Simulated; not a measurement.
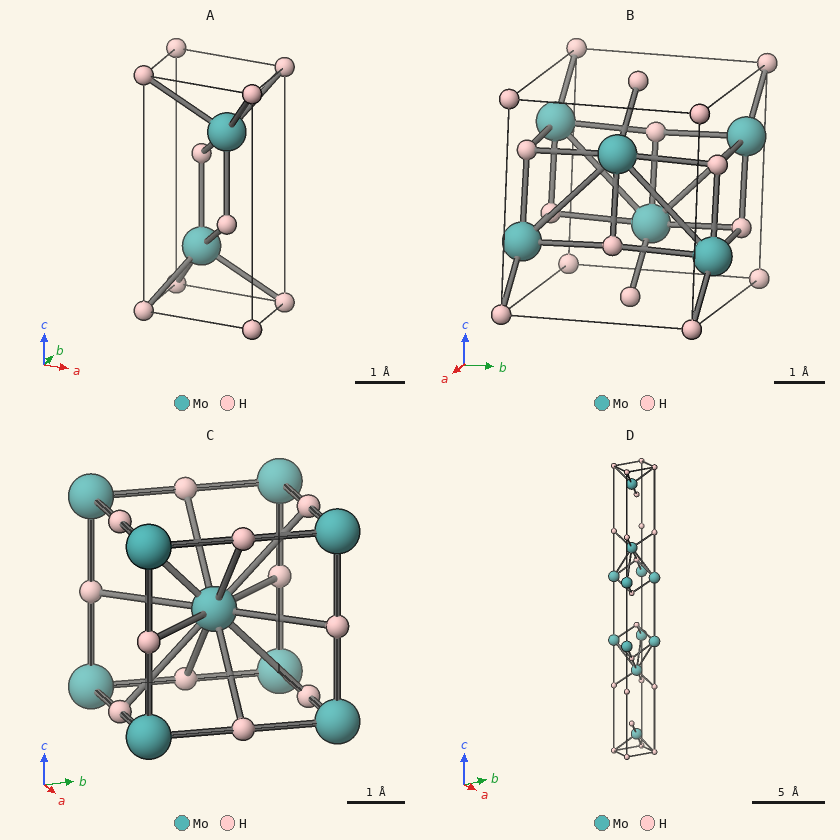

Four structures of Mo₂H₃, each relaxed to rest (conventional cells in solid outline, small ones repeated, each panel with its own scale). Method: DFT PBE, scalar-relativistic, plane waves, PAW, without spin polarisation.

Question: Name the structure in each panel.

Answer: A: 5 atoms a cell on a primitive hexagonal lattice, P-3m1; B: 10 atoms a cell on a base-centred monoclinic lattice, C2/m; C: 5 atoms a cell on a primitive cubic lattice, Pm-3m; D: 15 atoms a cell on a rhombohedral (trigonal R) lattice, R-3m.

Question: Rank them by energy, lowest first.

Answer: A, then D (+124 meV/atom), B (+212 meV/atom) and C (+511 meV/atom), energies at zero smearing.

Question: Collect the results in a table.

Answer:
| panel | structure | E − E(lowest) (meV/atom) | volume (Å³/atom) | gap (eV) |
| --- | --- | --- | --- | --- |
| A | P-3m1 | 0 | 7.8 | metal |
| D | R-3m | 124 | 9.8 | metal |
| B | C2/m | 212 | 7.8 | metal |
| C | Pm-3m | 511 | 8.3 | metal |

Some of these may be structure types tried for this composition rather than known phases, and the most stable form need not be among them. Gaps are taken on the k-mesh, the band path or extra points of each run.

Wall-clock times with 5 atoms in the input: PBE single point (2 runs), 62 to 77 s each; PBE cell relaxation (2 runs), 2.5 to 2.8 min each. They ran on one thread of Intel Xeon Platinum 8259CL (Skylake/Cascade Lake) or Intel Xeon Platinum 8488C (Sapphire Rapids). The times give a sense of scale, and aren't a controlled comparison. The hosts were shared with other jobs. The program was a development build.
